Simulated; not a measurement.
# Run report: Be₂B, geometry relaxation

Be₂B (Fm-3m, 3 atoms in the cell), computed with DFT PBE, scalar-relativistic, plane waves, PAW, no spin polarisation.

The structure was made by a generator, so it may or may not be a known phase. Figures and captions count atoms from 1; the log counts them from 0 in places.

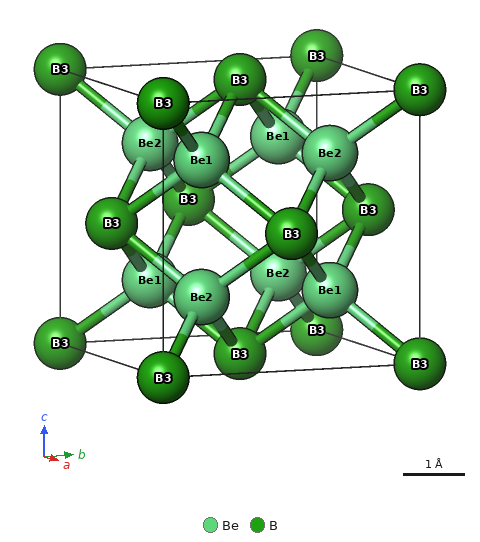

**Figure 1.** The starting structure (ball-and-stick view of the cell 4 times as large as that of the calculation, set on its symmetry axes, seen slightly off an axis; atoms are numbered from 1 in the order of the input). An atom can appear more than once, as a periodic image. Near neighbours in the periodic cell (some may lie outside the picture): Be has 4 B at 1.98 Å; B has 8 Be at 1.98 Å.

Input file
```yaml
crystal:
  lattice:
    - [0.0, 2.2844159314, 2.2844159314]
    - [2.2844159314, 0.0, 2.2844159314]
    - [2.2844159314, 2.2844159314, 0.0]
  atoms:
    - { symbol: Be, position: [0.25, 0.25, 0.25] }
    - { symbol: Be, position: [0.75, 0.75, 0.75] }
    - { symbol: B, position: [0.0, 0.0, 0.0] }
basis:
  ecutwfc: 420
kpoints:
  mp_grid: { grid: [18, 18, 18] }
hamiltonian:
  xc: pbe
scf:
  occupations: { method: gaussian, width: 0.1 }
output:
  forces: true
  stress: true
  eigenvalues: true
  write_density: true
  write_potential: true
  elf: true
  volumetric_format: npy
relax:
  adjacent_minimum: "off"
  f_tol: 0.01
  max_steps: 80
  cell: { stress_tol: 0.05 }
```

Hardware: 1 thread of Intel Xeon @ 2.50GHz (Skylake/Cascade Lake), 189 GiB of memory available, shared host.

Command:
```bash
dft run input.yaml --threads 1 --pin off --max-ram 2560MiB --backend cpu --events-out ev --progress --plain --runs-dir out
```

Log
```
Engine: dft, x86_64-unknown-linux-gnu
Pseudopotentials: kind: paw
Pseudopotential: Be, paw, valence charge 2, recommended cutoff 420 eV (normal), Be.paw
Pseudopotential: B, paw, valence charge 3, recommended cutoff 420 eV (normal), B.paw
Functional definition: PBE
  parameter kappa = 0.804
  parameter beta = 0.06672455060314922
  exchange = pbe_x(kappa = kappa, mu = beta*pi^2/3)
  correlation = pbe_c(beta = beta)
Crystal: 3 atoms, lattice volume = 23.843 Å³
Basis set: ecut = 420 eV, 459 PW (Γ), exchange–correlation on 48×48×48 points (8 copies of the dense FFT grid, shifted against one another)
Bands: 8, of which v1, the nominal top of the filled ones, is band 4 counted from 1 (3 counted from 0)
Symmetry: 48 space group operations
Space group: Fm-3m (ITA 225), of the structure as read, at distance tolerance 2.9e-5 Å
k-points: 195 of 5832
Non-local potential: Be, projectors of the file, l = 0: 2, l = 1: 2, l = 2: 1
Non-local potential: B, projectors of the file, l = 0: 2, l = 1: 2, l = 2: 1
PAW form: soft (Blöchl's): semilocal exchange-correlation on the pseudo side does not see the compensation charge
PAW one-centre angular grid: Be, 110 points (default); XC on 64 Gauss nodes
PAW one-centre angular grid: B, 110 points (default); XC on 64 Gauss nodes
Initial density: superposition of atomic densities (neutral atoms: chi_scale 0, normalization atom), corrected by the library's trained network
Initial wavefunctions: pseudopotential atomic-orbital guess
Functional: x = pbe(κ = 0.804, μ = 0.2195149727645171), c = pbe(β = 0.06672455060314922)
SCF iter   1: F=—  HF=-341.320476 eV  |F-HF|=—  |Δ(HF+E_count)|=         —  Δρ=2.41e-3  dr2=1.84e-3  ethr=1.77e-3  ⟨swp⟩=5.1  Hψ=11841  notcnv=0
preconditioner: auto → none  [metal: Δε(μ)=0.049 eV  Ē_g=11.945 eV  σ=0.100 eV  W_gap=0.27  n_scr=0 (ndim 8)  ℏωp=20.1 eV  f_vac=0.000  D(μ)=0.65/eV (n_scr^D=0)]
SCF iter   2: F=—  HF=-341.319978 eV  |F-HF|=—  |Δ(HF+E_count)|=   4.97e-4  Δρ=4.23e-4  dr2=3.19e-5  ethr=2.63e-5  ⟨swp⟩=1.3  Hψ=3271  notcnv=0
SCF iter   3: F=—  HF=-341.319974 eV  |F-HF|=—  |Δ(HF+E_count)|=   4.94e-6  Δρ=1.67e-4  dr2=3.83e-6  ethr=4.55e-7  ⟨swp⟩=1.5  Hψ=1699  notcnv=0
iter 4 did not close the SCF: its close was put off for the readings that it lacked (scf_convergence_deferred on its scf_iter line)
SCF iter   4: F=-341.319973 eV  HF=-341.319973 eV  |F-HF|=6.59e-9  |Δ(HF+E_count)|=   1.54e-7  Δρ=7.45e-6  dr2=4.49e-9  ethr=5.47e-8  ⟨swp⟩=2.0  Hψ=2142  notcnv=0
iter 5 did not close the SCF: its close was put off for the readings that it lacked (scf_convergence_deferred on its scf_iter line)
SCF iter   5: F=-341.319973 eV  HF=-341.319973 eV  |F-HF|=4.24e-11  |Δ(HF+E_count)|=   7.14e-9  Δρ=4.59e-7  dr2=3.56e-11  ethr=6.41e-11  ⟨swp⟩=2.0  Hψ=2111  notcnv=0
SCF iter   6: F=-341.319973 eV  HF=-341.319973 eV  |F-HF|=1.93e-12  |Δ(HF+E_count)|=  5.17e-11  Δρ=8.36e-8  dr2=9.56e-13  ethr=1.00e-12  ⟨swp⟩=4.1  Hψ=6602  notcnv=0
SCF 1 converged in 6 iterations: F = -341.319973 eV  dr2 = 9.56e-13
  greatest PAW one-centre occupation: 0.535 electrons in one spin orbital (limit 2), on the B atom at site 2 (counted from 0), in its partial waves of l = 0
relax step   1: F+E_penalty+E_count = -341.31997335 eV  Δ(F+E_penalty+E_count) = +0.000e0 eV  max|allowed force component| = 3.238e-17 eV/Å  Δτ_max = 0.0000 Å  P = +0.022 GPa  Ω = 23.843 Å³  (6 SCF iters, accepted)
Initial density: handed on by an earlier stage of this run
Initial wavefunctions: pseudopotential atomic-orbital guess (no wavefunctions were taken with the density)
iter 1 solved again at ethr=4.23e-9 eV; its pass at ethr=3.10e-3 eV (dr2=2.96e-7 eV) is discarded
SCF iter   1: F=—  HF=-341.319983 eV  |F-HF|=—  |Δ(HF+E_count)|=         —  Δρ=7.79e-7  dr2=1.23e-10  ethr=4.23e-9  ⟨swp⟩=3.1  Hψ=16559  notcnv=0
preconditioner: auto → none  [metal: Δε(μ)=0.051 eV  Ē_g=11.950 eV  σ=0.100 eV  W_gap=0.28  n_scr=0 (ndim 8)  ℏωp=20.1 eV  f_vac=0.000  D(μ)=0.65/eV (n_scr^D=0)]
SCF iter   2: F=—  HF=-341.319973 eV  |F-HF|=—  |Δ(HF+E_count)|=   9.50e-6  Δρ=5.46e-7  dr2=7.99e-11  ethr=1.76e-12  ⟨swp⟩=3.5  Hψ=2879  notcnv=0
SCF iter   3: F=-341.319973 eV  HF=-341.319973 eV  |F-HF|=1.14e-11  |Δ(HF+E_count)|=  1.97e-11  Δρ=3.02e-7  dr2=2.26e-11  ethr=1.00e-12  ⟨swp⟩=4.0  Hψ=5817  notcnv=0
SCF 2 converged in 3 iterations: F = -341.319973 eV  dr2 = 2.26e-11
relax step   2: F+E_penalty+E_count = -341.31997335 eV  Δ(F+E_penalty+E_count) = +5.514e-12 eV  max|allowed force component| = 1.118e-17 eV/Å  Δτ_max = 0.0000 Å  P = +0.022 GPa  Ω = 23.843 Å³  stress off target by 2.23e-2 GPa  SCF on the basis re-selected at this cell (its energy is not comparable with the rows above)  (3 SCF iters)
```

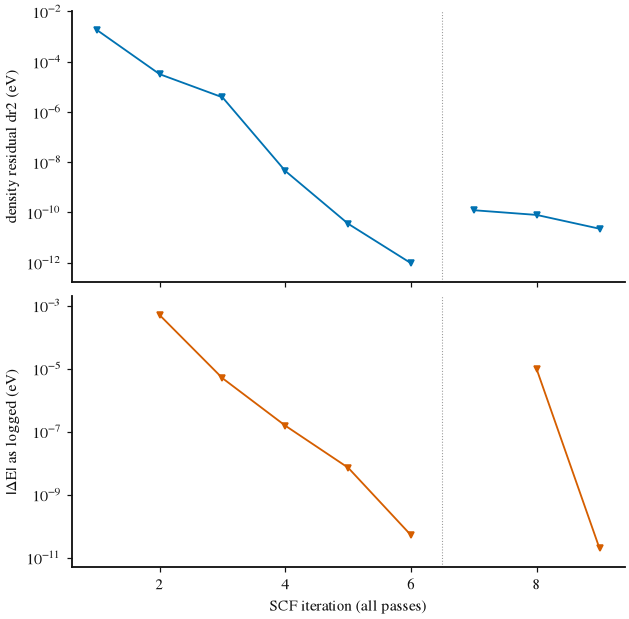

**Figure 2.** Convergence of the self-consistent field: density residual dr2 and size of the energy change against the SCF iteration. The dotted lines part the SCF passes of the relaxation: geometry steps, rejected trials and re-solves on a re-selected basis. The passes take 6 and 3 iterations.

```
basis re-selected at this cell: Δ(F+E_penalty+E_count) = +5.514e-12 eV, ΔP = +0.000 GPa vs the last step (what re-selecting the basis moved, of the pressure what is left beyond the Pulay correction that the steps carried, after the strain that the cell walked since its last selection, with what the two solves' SCF thresholds leave and, on support functions, any second-order correction that the steps lacked; it is no measure of the basis error at this ecutwfc). This SCF's stress stands 2.23e-2 GPa from its target on what of the cell is left free (relax.cell.stress_tol is 5.00e-2 GPa) and its largest allowed force component is 1.12e-17 eV/Å (relax.f_tol is 1.00e-2 eV/Å): within both
SCF converged after 3 iterations
Free energy (F): -341.319973 eV
Harris-Foulkes:  -341.319973 eV  (|F-HF|=1.14e-11)
Internal energy: -341.316713 eV  (E = F + TS)
E sigma→0 (E₀):  -341.318343 eV
Entropy (-TS):   -0.003261 eV (-1.087 meV/atom)
Fermi energy:    6.853482 eV
--- Per-component energies (eV) ---
  E_band       = 17.454084
  E_kinetic    = 89.634864
  E_local      = -23.590840  (includes V_loc(G=0)·N_el)
  E_nonlocal   = 21.123990
  E_hartree    = 7.611837
  E_xc         = -71.367196
  E_vxc        = -79.332552  (∫ρ·V_xc dr)
  E_paw        = -197.835175  (= ΣΔE_a)
  E_vpaw       = -5.605062  (= ΣTr[D̂ρ^β])
  E_aug_tail   = -0.000003  (compensation charges beyond the density's cutoff)
  E_ewald      = -166.894190
  E_smearing   = -0.003261  (= −TS)
  E_closure    = 0.000000  (closes the sum)
  Σ components = -341.319973   (vs F -341.319973, Δ=0.00e0)
--- Forces (eV/Å), atoms counted from 1 ---
  atom   1  Be    -0.00000000     0.00000000    -0.00000000
  atom   2  Be    -0.00000000    -0.00000000     0.00000000
  atom   3  B     -0.00000000    -0.00000000    -0.00000000
  max |Σ_I F_I| component: 1.85e-17 eV/Å
--- Stress (GPa, compression-positive) ---
        0.022347       0.000000      -0.000000
        0.000000       0.022347       0.000000
       -0.000000      -0.000000       0.022347
  P = ⅓ Tr σ = 0.0223 GPa (0.223 kbar)
--- Band table (eV; the first three rows and the last of 195) ---
  k-point 0: bands = ["-4.4778", "9.6749", "9.6749", "9.6749", "11.3786", "11.3786", "11.3786", "17.7564"]
  k-point 1: bands = ["-4.4290", "8.9655", "9.4723", "9.4723", "11.6204", "11.6204", "11.9848", "17.7148"]
  k-point 2: bands = ["-4.2829", "7.7402", "9.0654", "9.0654", "12.1184", "12.1184", "12.9055", "17.6421"]
  k-point 194: bands = ["0.2904", "2.8039", "2.8178", "3.1837", "14.2061", "15.3475", "16.7898", "17.1777"]
--- Relaxed structure (1 steps of the walk, 1 accepted, 1 SCFs on fresh bases) ---
  F+E_penalty+E_count = -341.31997335 eV   max|allowed force component| = 1.118e-17 eV/Å   (the final SCF, on the basis selected at the relaxed cell)
  cell:  # Å, volume = 23.8427 Å³
    - [0.0, 2.2844159314, 2.2844159314]
    - [2.2844159314, 0.0, 2.2844159314]
    - [2.2844159314, 2.2844159314, 0.0]
  atoms:
    - { symbol: Be, position: [0.25, 0.25, 0.25] }
    - { symbol: Be, position: [0.75, 0.75, 0.75] }
    - { symbol: B, position: [0.0, 0.0, 0.0] }
```

Trajectory as extended XYZ (Å, eV, eV/Å), 2 frames, from step=1 to step=2
```
3
Lattice="0.0000 2.2844 2.2844 2.2844 0.0000 2.2844 2.2844 2.2844 0.0000" Properties=species:S:1:pos:R:3:forces:R:3 step=1 energy=-341.31997 pressure_GPa=0.02
Be    1.1422    1.1422    1.1422    0.0000   0.0000   0.0000
Be    3.4266    3.4266    3.4266    0.0000   0.0000   0.0000
B     0.0000    0.0000    0.0000    0.0000   0.0000   0.0000
3
Lattice="0.0000 2.2844 2.2844 2.2844 0.0000 2.2844 2.2844 2.2844 0.0000" Properties=species:S:1:pos:R:3:forces:R:3 step=2 energy=-341.31997 pressure_GPa=0.02
Be    1.1422    1.1422    1.1422    0.0000   0.0000   0.0000
Be    3.4266    3.4266    3.4266    0.0000   0.0000   0.0000
B     0.0000    0.0000    0.0000    0.0000   0.0000   0.0000
```

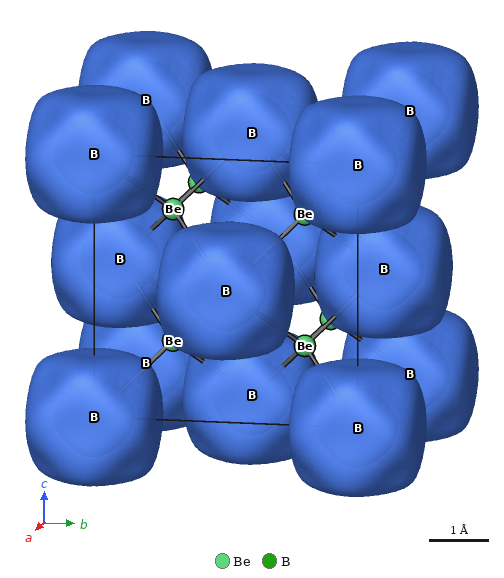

**Figure 3.** Isosurface of the ELF at 0.65 (blue), seen slightly off an axis. Only the valence region is drawn (cores and ρ < 0.01 e/Å³ removed). Sticks mark near contacts. The outline is the cell set on symmetry axes. Values along the shortest contacts: Be–B (1.98 Å): the ELF is about 0.80 at the midpoint. Core electrons are frozen (PAW), so the fields are smoothed inside the atomic spheres.

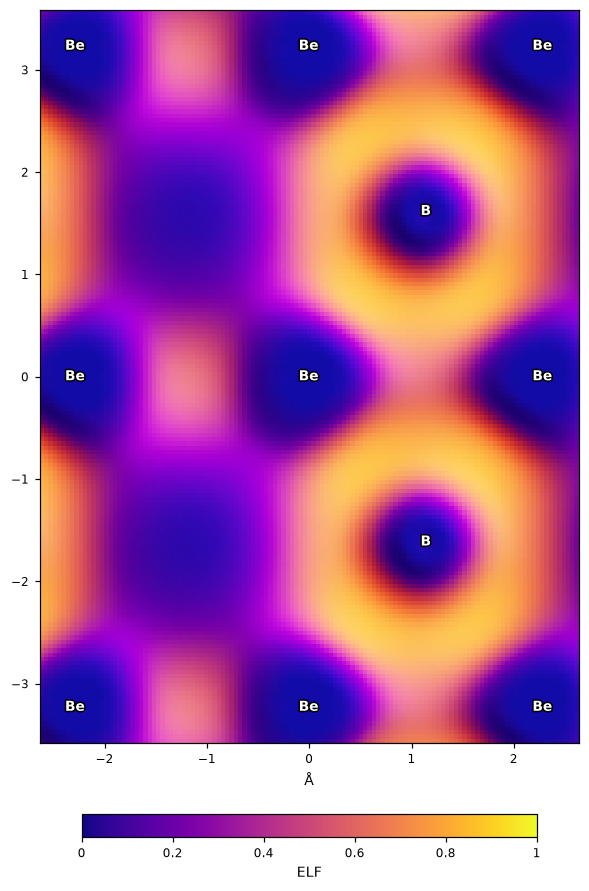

**Figure 4.** ELF on the (011) plane of the conventional cell. Atoms in the plane: Be and B. Be–B (1.98 Å): the ELF is about 0.80 at the midpoint.

Key numbers

- outcome: converged
- space group (tolerance 0.01 Å): Fm-3m (225)
- electrons treated: 7
- free energy: −341.3200 eV
- Fermi energy: 6.853 eV
- gap on the k-point mesh: none (metallic)
- pressure: 0.02 GPa
- final volume: 23.84 Å³
- largest force (length of the vector) at the end: under 0.001 eV/Å
- final cell: a = 3.231 Å, b = 3.231 Å, c = 3.231 Å, α = 60.00°, β = 60.00°, γ = 60.00°
- wall time: 13 s
- peak memory: 0.36 GiB
